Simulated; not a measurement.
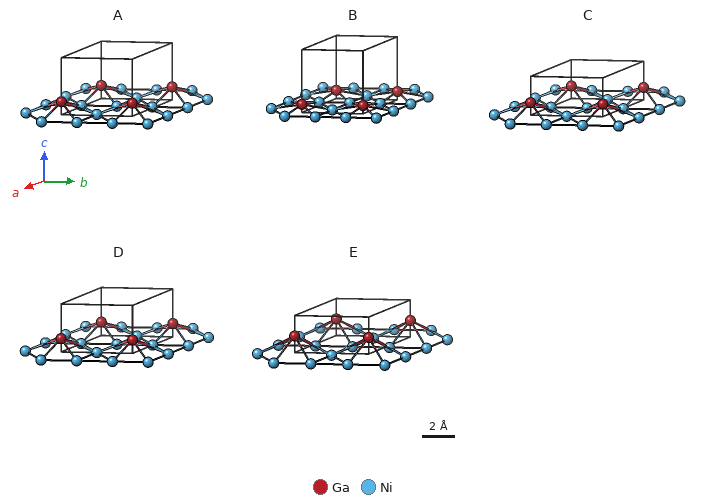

5 geometries from one relaxation of crystalline GaNi3 (a generated structure, set up in P6mm) (coarse preliminary run), in shuffled order. The picture is a ball-and-stick view of the cell of the calculation, seen from a free direction.

Theory: DFT PBE, scalar-relativistic, plane waves, PAW. Set-up: plane-wave cutoff 420 eV; k-point mesh 6 × 6 × 4; occupations gaussian; smearing width 0.1 eV; collinear spin; cell and atoms relaxed; force threshold 0.04 eV/Å; at most 70 steps.

Order the frames from highest to lowest energy.

Answer. B, A, D, C, E. They are steps 0, 4, 7, 10, 20, at +12.289 eV per cell of the calculation, +2.751 eV per cell of the calculation, +1.975 eV per cell of the calculation, +0.592 eV per cell of the calculation relative to the last. The largest move relative to the cell is that of the Ga atom, 0.78 Å along +c. Largest moves by element: Ga 0.78 Å, Ni 0.26 Å. Cell: a = b 3.922 → 4.753 Å (+21.2 %), c 4.198 → 2.463 Å (−41.3 %). Volume −13.8 %. Among the contacts that change: Ga–Ga 4.198 → 2.463 Å, Ni–Ni 4.198 → 2.463 Å, Ga–Ni 4.342 → 2.677 Å, Ga–Ni 1.987 → 2.677 Å. Bond angles that change, for instance: Ni–Ga–Ni 161.2° → 125.2°, Ga–Ni–Ga 161.2° → 125.2°, Ni–Ga–Ni 117.4° → 100.5°. The space group (tolerance 0.01 Å) goes from P6mm (No. 183) to P6/mmm (No. 191). The energy falls by 12.289 eV per cell of the calculation in 17 accepted moves (20 points after the start). Largest force component: 5.4 eV/Å at the start, 0.00079 eV/Å at the end. The pressure goes from 121.52 to 0.01 GPa. The line search rejected the trial step at point 14 of the run, counted from 0. At 2 points the geometry stayed and the basis and grid were re-selected for the new cell (energy shift of 0.233 eV per cell of the calculation at most each time). The program noted that the starting moments weren't kept. Cost: 78 s on 4 threads of Intel(R) Xeon(R) Platinum 8488C (Sapphire Rapids), with other jobs on the host, peak memory 0.54 GiB.

Limits of the set-up: the k-point mesh may be coarse for a cell with partly filled bands.
